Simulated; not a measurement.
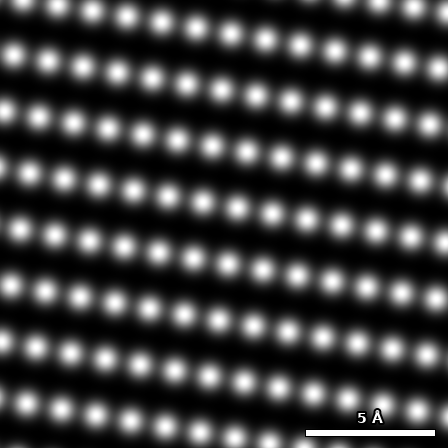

Dark-field STEM-like image of Ir (P6_3/mmc, No. 194). The image is simulated as a sum over atoms of Z^1.7, blurred by a 0.82 Å probe (no channelling). The probe carries 25 % of its weight in a tail 2.5 times as wide. Structure: coordinates from a relaxation with the program, DFT, PAW plane waves, pbe; the starting structure was generated, so it need not be a known form of this composition.

```
CELL_PARAMETERS angstrom
2.74998 0.00000 0.00000
-1.37499 2.38156 0.00000
0.00000 0.00000 4.45246
ATOMIC_POSITIONS crystal
Ir 0.33333 0.66667 0.75000
Ir 0.66667 0.33333 0.25000
```

Question: Which beam direction gives this image, [210], [001], [100] or [201]? (Directions equivalent by symmetry count as one.)

Answer: [210]. The projected cells are 1.37 × 2.23 Å, 90° for [210]; 2.75 × 2.75 Å, 120° for [001]; 2.38 × 4.45 Å, 90° for [100]; 1.73 × 2.53 Å, 110° for [201], and the image repeats as the [210] one does.

Time and hardware: the run behind this (2 atoms in its input) took 17 s of wall time on 2 threads of Arm Neoverse V2. The host was shared, so the time is rough. The program was a development build.
